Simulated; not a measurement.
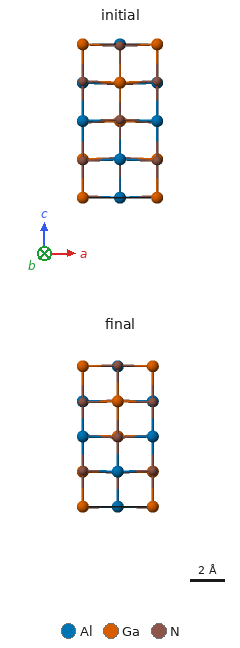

The structure of crystalline AlGaN₂ (built on the MgZrN2-141 type type) before (top) and after (bottom) a relaxation, at one scale.

The picture is a ball-and-stick view of the conventional cell (2 times the calculation's cell), seen along the b axis. Lengths and directions refer to the drawn axes.

Method: DFT, PBEsol, plane waves, PAW.

The input:
```yaml
crystal:
  lattice:
    - [-2.19608439, 2.19608439, 4.52717749]
    - [2.19608439, -2.19608439, 4.52717749]
    - [2.19608439, 2.19608439, -4.52717749]
  atoms:
    - { symbol: Al, position: [0.5, 0.5, 0.0] }
    - { symbol: Al, position: [0.25, 0.75, 0.5] }
    - { symbol: Ga, position: [0.75, 0.25, 0.5] }
    - { symbol: Ga, position: [0.0, 0.0, 0.0] }
    - { symbol: "N", position: [0.50941828, 0.00941828, 0.5] }
    - { symbol: "N", position: [0.24058172, 0.24058172, 0.0] }
    - { symbol: "N", position: [0.99058172, 0.49058172, 0.5] }
    - { symbol: "N", position: [0.75941828, 0.75941828, 0.0] }
kpoints:
  mp_grid: { grid: [6, 6, 6] }
hamiltonian:
  xc: pbesol
scf:
  occupations: { method: fermi_dirac, width: 0.03 }
relax:
  f_tol: 0.01
  cell: {}
  max_steps: 120
```

Run as
```bash
dft run input.yaml --threads 4 --pin off --max-ram 4608MiB --backend cpu --events-out ev --progress --plain --runs-dir out
```

Q: Describe what moved and what it gained.

A: The energy falls by 289 meV per atom in 6 accepted moves (8 points after the start). The largest force component goes from 0.89 to under 0.0001 eV/Å. The pressure goes from −31.65 to 0.00 GPa. The SCF was repeated twice at an unchanged geometry on a basis and grid sized afresh for the cell, which shifted the energy by 2.9 meV per atom at most. The largest moves relative to the cell, 0.13 Å, are those of N5, N6, N7 and N8. N8 goes along −c. Al and Ga stay in place. The drawn cell changes as follows: a = b 4.392 → 4.134 Å (−5.9 %), c 9.054 → 8.292 Å (−8.4 %); the volume changes by −18.9 %. Among the contacts that change: Al1–N6 2.349 → 2.025 Å, Ga3–N6 2.198 → 2.067 Å, Al1–N5 2.198 → 2.067 Å, Ga3–N5 2.178 → 2.121 Å. Among the angles between lasting bonds that change: Al1–N5–Al2 87.8° → 91.3°, N5–Ga4–N6 87.8° → 91.3°, N5–Al1–N6 92.2° → 88.7°. The space group stays I4_1/amd (No. 141).

Timing: the PBEsol relaxation behind this (8 atoms in its input) needed 11 s of wall time on 4 threads of Arm Neoverse V2, with a peak memory of 0.46 GiB. The host was shared, and the program was a development build.
